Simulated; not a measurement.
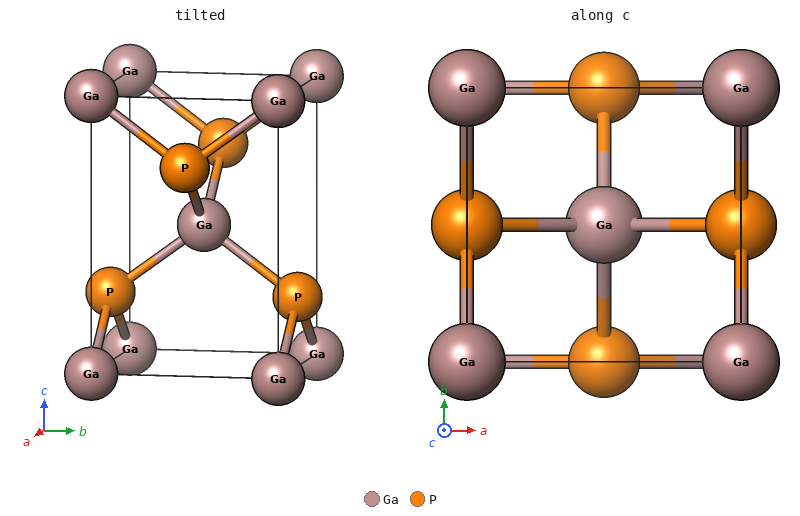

Ball-and-stick drawing of the structure, looking slightly off an axis and along the c axis. The conventional unit cell is outlined; an atom on or near a face, edge or corner is repeated at each equivalent position.

GaP, space group I-4m2 (No. 119), a = 3.777 Å, b = 3.777 Å, c = 5.544 Å, α = 90.00°, β = 90.00°, γ = 90.00°. Source of the structure: a structure type filled with these elements by a generator (whether the compound takes this form wasn't checked). The cell was then strained or its atoms displaced on purpose. It went into a calculation with the program.

This one geometry was computed with an electronic-structure code (DFT, plane waves, PAW) at four levels of theory: HSE06, r2SCAN with spin-orbit coupling, PBE and r2SCAN. It was relaxed with r2SCAN and then strained.

> Which level gives the highest pressure at this volume, and what does that say about its equilibrium volume?

Highest: PBE (4.6 GPa), which points to the largest equilibrium volume. Lowest, with the smallest volume: r2SCAN with spin-orbit coupling (2.2 GPa) and r2SCAN (2.2 GPa). Levels within 0.5 GPa of each other can't be told apart.

> How does the band gap change with the level of theory?

PBE: a gap of 1.37 eV, indirect; r2SCAN with spin-orbit coupling: a gap of 1.59 eV, indirect; r2SCAN: a gap of 1.61 eV, indirect; HSE06: a gap of 2.03 eV, indirect.

> Collect the results in a table.

| level | cutoff (eV) | k-mesh of the run's cell | gap (eV) | pressure (GPa) |
| --- | --- | --- | --- | --- |
| HSE06 | 420 | 6×6×6 | 2.03 | 2.9 |
| r2SCAN with spin-orbit coupling | 500 | 8×8×8 | 1.59 | 2.2 |
| PBE | 420 | 8×8×8 | 1.37 | 4.6 |
| r2SCAN | 500 | 8×8×8 | 1.61 | 2.2 |

Gaps are taken on the k-mesh, the band path or extra points of each run.

Run times: 4 timed runs behind this (inputs of 2 atoms) took 1.7 to 18 s of wall time each, on 2 threads of AMD EPYC 7R13 (Zen 3), plus one NVIDIA H100 GPU for 2 of the runs. Among them: PBE single point, 1.7 s on 2 threads; r2SCAN single point, 3.5 s on 2 threads; HSE06 single point, 18 s on one NVIDIA H100 GPU, with 2 threads. The times give a sense of scale, and aren't a controlled comparison. The hosts were shared, and the program was a development build.
